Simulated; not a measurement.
System: MgF₂.

How it was computed, with an electronic-structure code: relaxed lattice of one prototype by several density functionals, zero stress, symmetry kept, spin-unpolarised plane waves.

prototype fluorite; atoms in cell 3; periodic directions 3.

Describe the result: the volume per atom by functional. The cases: r2SCAN; PBEsol; LDA; PBE; HSE06.

The least value, 9.539 Å³, is that of LDA, and the largest, 10.408 Å³, that of PBE.

| functional | volume per atom (Å³) | lattice constant a (Å) |
| --- | --- | --- |
| r2SCAN | 9.941 | 4.923 |
| PBEsol | 10.030 | 4.937 |
| LDA | 9.539 | 4.855 |
| PBE | 10.408 | 4.999 |
| HSE06 | 10.014 | 4.935 |

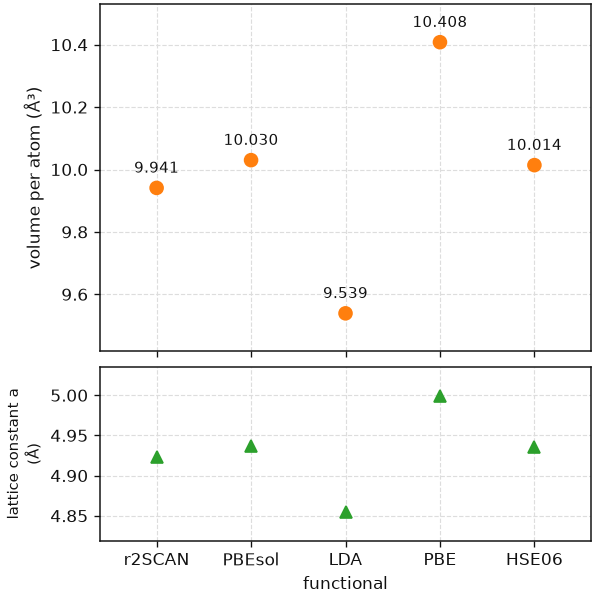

Run times: 5 timed runs behind this (inputs of 3 atoms) took 3.2 to 45 s of wall time each (median 7.6 s), on 2 threads of Arm Neoverse V1. The hosts were shared, and the program was a development build.
